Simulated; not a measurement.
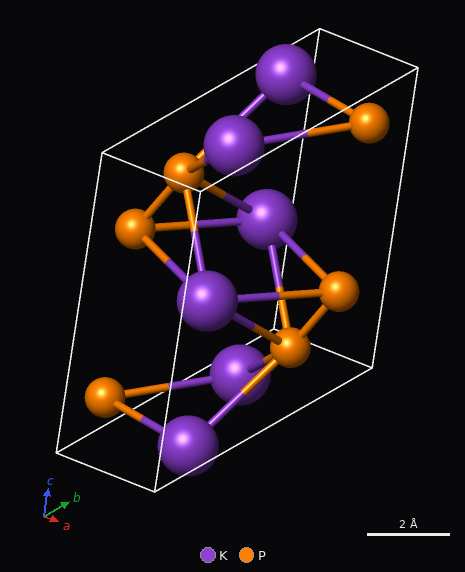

The crystal in a ball-and-stick representation, seen slightly off an axis. The box is the simulation cell; atoms on or close to its faces, edges and corners are drawn wherever they repeat.

```yaml
crystal:
  lattice:
    - [-4.73434, 0.00000, 4.42448]
    - [4.73434, 0.00000, 4.42448]
    - [0.00000, 7.18376, 4.42448]
  atoms:
    - { symbol: K, position: [0.71800, 0.28200, 0.00000] }
    - { symbol: K, position: [0.28200, 0.71800, 0.00000] }
    - { symbol: K, position: [0.75000, 0.25000, 0.50000] }
    - { symbol: K, position: [0.25000, 0.75000, 0.50000] }
    - { symbol: P, position: [0.13330, 0.13330, 0.14700] }
    - { symbol: P, position: [0.28030, 0.28030, 0.85300] }
    - { symbol: P, position: [0.86670, 0.86670, 0.85300] }
    - { symbol: P, position: [0.71970, 0.71970, 0.14700] }
    - { symbol: P, position: [0.85190, 0.85190, 0.29620] }
    - { symbol: P, position: [0.14810, 0.14810, 0.70380] }
```

Theory: DFT, PAW plane waves, r2SCAN. Numerical settings: E_cut = 500 eV, 5×5×5 k-mesh, Fermi-Dirac smearing of 0.051 eV, no spin polarisation.

Give the Bader charge of each element.

K +0.81 e; P -0.54 e.

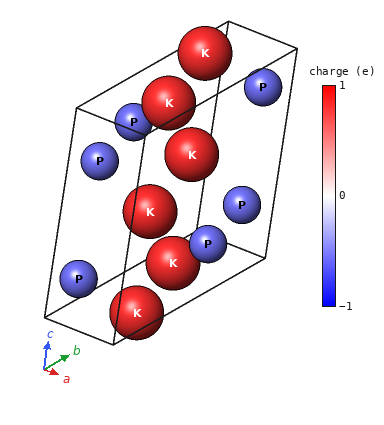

The atoms coloured by those charges.

Where the cell comes from: a generated cell, made by putting these elements into a known structure type (the compound may or may not exist in this form). No relaxation was applied. A calculation with the program used it as input.

At this level of theory the cell isn't at rest (force components up to 0.6 eV/Å), so its distances can differ from those at equilibrium, the more so the softer the solid.

The run behind this (10 atoms in its input) needed 2.6 min (wall time) on one thread (processor not recorded). The program was a development build.
